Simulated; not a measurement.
Mn

```
Mn
1.0
     3.84885    0.00000    0.00000
     0.00000    3.84885    0.00000
     0.00000    0.00000    3.84885
Mn
4
Direct
  0.00000 0.00000 0.00000
  0.50000 0.50000 0.00000
  0.50000 0.00000 0.50000
  0.00000 0.50000 0.50000
```

Space group Fm-3m; set up as Mn, fcc; a generated structure, not necessarily the stable one; changed on purpose from its base cell (volume × 0.92); computed pressure about 7 GPa in this cell; spin-polarised.

Level of theory: DFT, r2SCAN, plane waves (500 eV) with PAW, scalar-relativistic.

Core electrons are frozen (PAW), and the valence fields are smoothed inside the atomic spheres.

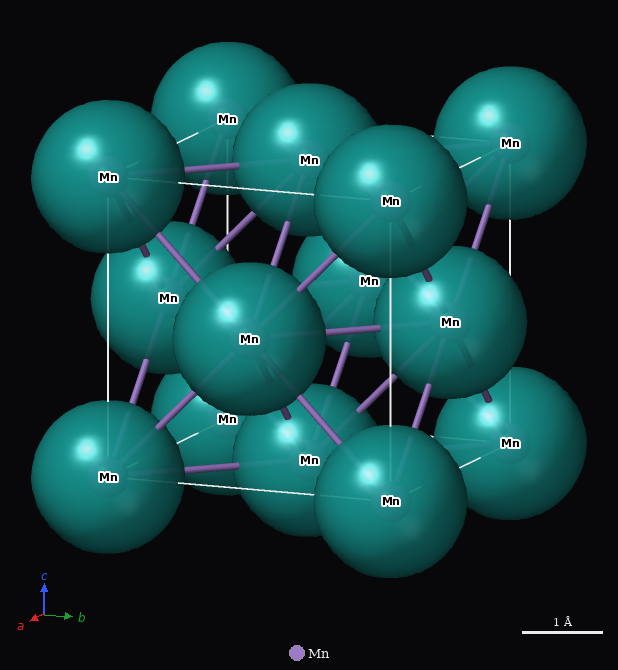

Figure 1. Isosurfaces of the spin density (up minus down) at +0.15 (teal) and −0.15 e/Å³ (pink), seen slightly off an axis. Sticks mark near contacts.

### Where is the spin, and how is it ordered?

The spin density sits on Mn: +3.6 μB (×4) in one cell of 4 atoms: parallel moments, as they must be, since the calculation's own cell holds one magnetic site. The cell of the calculation (1 atoms) carries 3.7 μB of net spin moment. Only one sign reaches the isovalue.

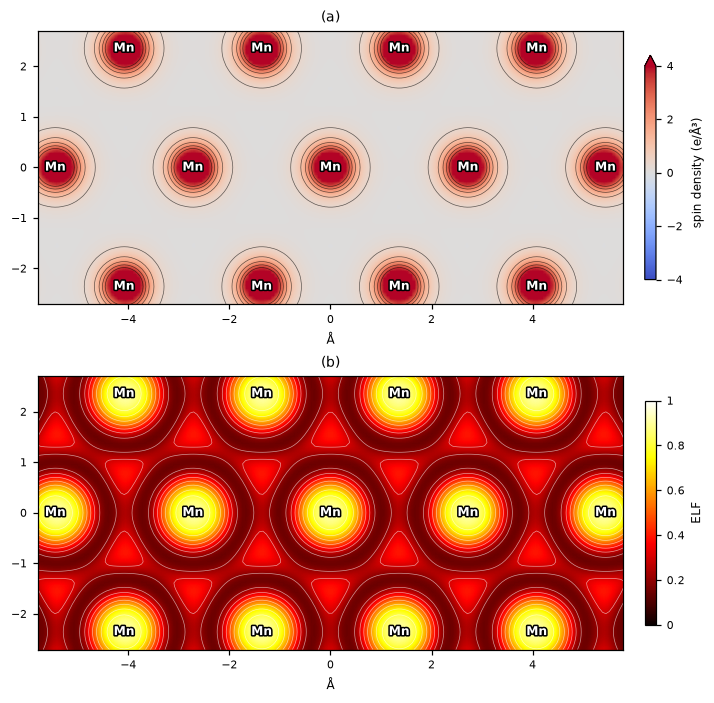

Figure 2. (a) magnetisation density (up minus down); (b) ELF on the (111) plane of the conventional cell.

### Read the bonding off the picture.

The section cuts through Mn sites.
Mn–Mn (2.72 Å): the ELF is about 0.25 at the midpoint; no shared electron pair shows on this line.
The features right at Mn lie inside the PAW spheres, where the map follows smoothed inner orbitals and isn't to be read closely.

### Does the calculation give a band gap?

It has no gap at the Fermi level at this level of theory.

The r2SCAN equation of state behind this needed 23 s on one thread of Intel Xeon Platinum 8259CL (Skylake/Cascade Lake). Command: `dft run input.yaml --threads 1 --pin off --max-ram 3584MiB --backend cpu --events-out ev --progress --plain --runs-dir out`. The host was shared with other jobs. The program was a development build.
